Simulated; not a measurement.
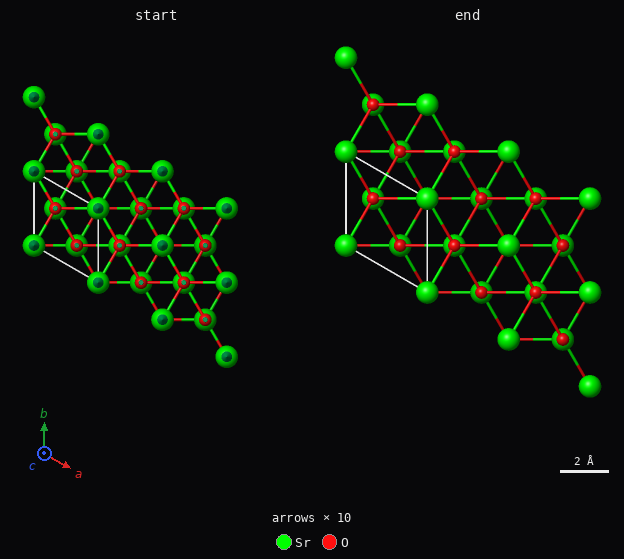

The structure of a crystal of SrO (built on the BN-160 type type) before (left) and after (right) a relaxation, at one scale. The green arrows give the displacements (the part carried along by the change of the cell is left out), 10 times their true length.

Style: ball-and-stick. Shown: the conventional cell (3 times the calculation's cell), repeated 3 × 2 × 1 with one cell outlined, along the c axis. Lengths and directions refer to the drawn axes.

All numbers below come from DFT, PBEsol, plane waves, PAW. Set-up: plane-wave cutoff 420 eV; k-point mesh 8 × 8 × 8; occupations fermi dirac; smearing width 0.03 eV; no spin polarisation; cell and atoms relaxed; force threshold 0.01 eV/Å; at most 120 steps.

Q: Describe what moved and what it gained.

A: After 15 accepted moves (18 points after the start) the energy has fallen by 4386 meV per atom. Largest force component: 0.083 eV/Å at the start, 0.0008 eV/Å at the end. Pressure: 111.76 GPa at the start and 0.01 GPa at the end. The SCF was repeated 3 times at an unchanged geometry on a basis and grid sized afresh for the cell, which shifted the energy by 93.6 meV per atom at most. The largest moves relative to the cell, 0.40 Å, are those of Sr and O atoms. Largest moves by element: O 0.40 Å, Sr 0.40 Å. Cell: a = b 3.092 → 3.914 Å (+26.6 %), c 12.502 → 9.603 Å (−23.2 %). Volume +23.1 %. Near-neighbour distances that change, for instance: O–Sr 4.164 → 2.399 Å, Sr–Sr 3.092 → 3.914 Å, O–Sr 1.785 → 2.398 Å. New near contacts form: O–Sr (4.16 → 2.40 Å). Bond angles that change, for instance: O–Sr–O 120.0° → 109.4°, Sr–O–Sr 120.0° → 109.4°. The space group (tolerance 0.01 Å) goes from R3m (No. 160) to F-43m (No. 216). Cost: 32 s on 2 threads of Arm Neoverse V1, with other jobs on the host, peak memory 0.34 GiB.
